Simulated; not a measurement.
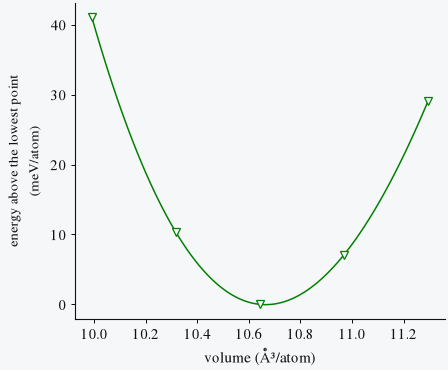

The figure shows the energy above the lowest point against volume.

Method: equation of state of a cubic crystal from periodic Kohn-Sham density functional theory without spin, third-order Birch-Murnaghan fit to the free energies; pressure corrected for the finite basis (development build). Level: HSE06.

Q: For which of these solids was it computed?
A. BaO, Fm-3m (No. 225)
B. HfO₂, Fm-3m (No. 225)
C. YbS, Fm-3m (No. 225)

A: B, HfO₂: energy above the lowest point from 0.0 meV/atom to 41.1 meV/atom, V0 10.67 Å³/atom, B0 277 GPa. The others give: BaO, energy above the lowest point from 0.0 meV/atom to 22.7 meV/atom, V0 21.16 Å³/atom, B0 74.6 GPa; YbS, energy above the lowest point from 0.0 meV/atom to 47.6 meV/atom, V0 23.34 Å³/atom, B0 58.3 GPa.

For BaO, limits of the calculation: modest k-mesh, values are not fully converged in k.

For HfO₂, limits of the calculation: cubic model structure, not the ambient form; pseudopotentials made with PBE, not this functional.

For YbS, limits of the calculation: modest k-mesh, values are not fully converged in k.
